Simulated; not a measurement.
## Electronic structure of Zn₂SeS in real space

```yaml
crystal:
  lattice:
    - [3.78036, 0.00000, 0.00000]
    - [0.00000, 10.70079, 0.00000]
    - [0.00000, 0.00000, 7.47251]
  atoms:
    - { symbol: Zn, position: [0.00000, 0.50000, 0.78514] }
    - { symbol: Zn, position: [0.50000, 0.00000, 0.78514] }
    - { symbol: Zn, position: [0.00000, 0.50000, 0.21486] }
    - { symbol: Zn, position: [0.50000, 0.00000, 0.21486] }
    - { symbol: Se, position: [0.00000, 0.00000, 0.00000] }
    - { symbol: Se, position: [0.50000, 0.50000, 0.00000] }
    - { symbol: S, position: [0.00000, 0.50000, 0.50000] }
    - { symbol: S, position: [0.50000, 0.00000, 0.50000] }
```

Space group Cmmm; a structure generated by program, which may or may not match a known phase.

Computed with DFT PBE, scalar-relativistic, plane waves, PAW.

The density is the valence pseudo-density of a PAW calculation; it isn't the true density close to the nuclei.

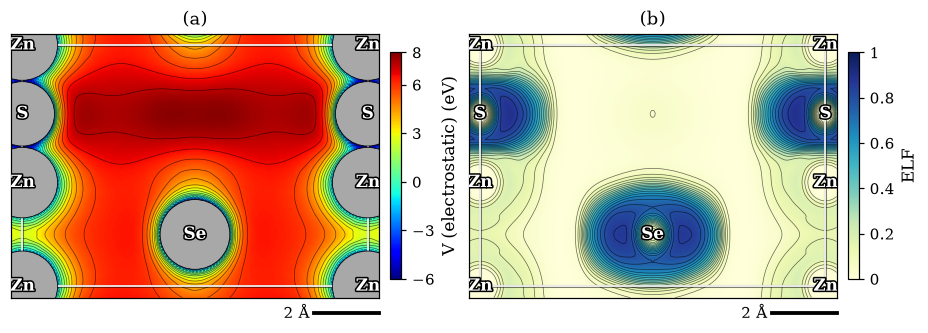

Figure 1. (a) electrostatic potential (local pseudopotential plus Hartree) felt by an electron; (b) ELF on the (100) plane of the conventional cell. Grey discs cover the atomic cores in the potential map.

> Describe what can be read from this map.

- The section cuts through Zn, Se and S sites.
- Zn–S (2.13 Å): the ELF peaks at about 0.80 in the valence shell of S, 0.8 Å from its nucleus, and is about 0.55 at the midpoint.
- The ELF also peaks beside S, away from the bonds: lone-pair regions.
- Outside the cores the potential energy rises away from the atoms and is highest about 2.0 Å from the nearest atoms; its zero is arbitrary.

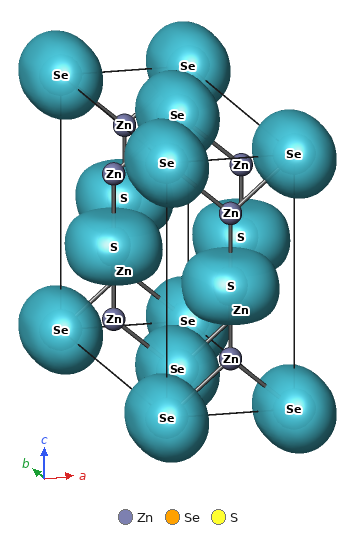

Figure 2. Isosurface of the ELF at 0.65 (cyan), seen slightly off an axis. Core shells and regions of very low density are left out. Sticks mark near contacts.

> What do the ELF domains correspond to?

The surface consists of two regions wrapped around S (the valence shell of each) and two regions wrapped around Se (the valence shell of each), counted in one cell of 8 atoms. Any copies at cell faces, edges or corners count once. Profiles from the grid: Zn–Se (2.48 Å): the ELF is about 0.50 at the midpoint.

> Does the calculation give a band gap?

It has no gap at the Fermi level at this level of theory.

Run time: the PBE cell relaxation behind this (4 atoms in its input) needed 9.9 min (wall time) on one thread of AMD EPYC 7R43 (Zen 3), with a peak memory of 1 GiB. The command was `dft run input.yaml --threads 1 --pin off --max-ram 2560MiB --backend cpu --events-out ev --progress --plain --runs-dir out`. The host was shared with other jobs. The program was a development build.
